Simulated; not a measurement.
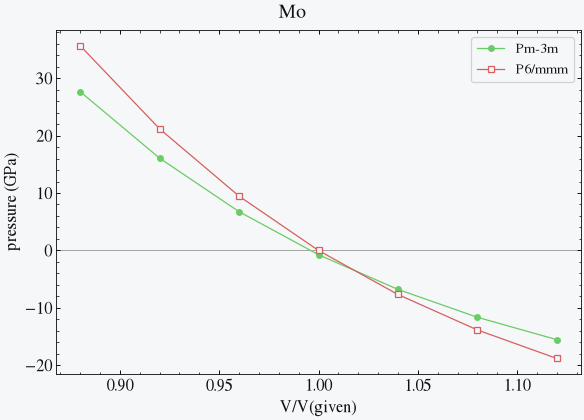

How it was computed, with an electronic-structure code: plane-wave DFT, scalar-relativistic PAW made under PBE with cores redone for the functional, no dispersion; the given relaxed cell is scaled uniformly, energy at zero smearing counts from the unscaled cell, pressure at the given Fermi-Dirac smearing is positive in compression. Level: BLYP, no spin polarisation.

```tsv
setting	value
wave cutoff	420 eV
smearing width	0.1 eV
```

Figure. Pressure against V/V(given), with one curve for each structure, for Mo.

Settings that differ: Pm-3m: k mesh 13×13×13; P6/mmm: k mesh 9×9×14; V(given) differs: Pm-3m 18.46 Å³/atom, P6/mmm 16.80 Å³/atom.

The fitted equilibrium volumes, smallest first, are P6/mmm 16.78, Pm-3m 18.34 Å³/atom. The fitted bulk moduli, smallest first, are Pm-3m 173, P6/mmm 213 GPa. For Pm-3m, the pressure falls from 27.65 GPa at V/V(given) 0.88 to −15.56 GPa at 1.12, and changes sign near 1.00. For P6/mmm, the pressure falls from 35.66 GPa at V/V(given) 0.88 to −18.84 GPa at 1.12, and changes sign near 1.00.

Run times: 14 timed runs behind this (BLYP equation of state) took 0.74 to 4.4 s of wall time each (median 2 s), on 2 threads of Arm Neoverse V1 (where recorded). Some hosts were shared, and the program was a development build.
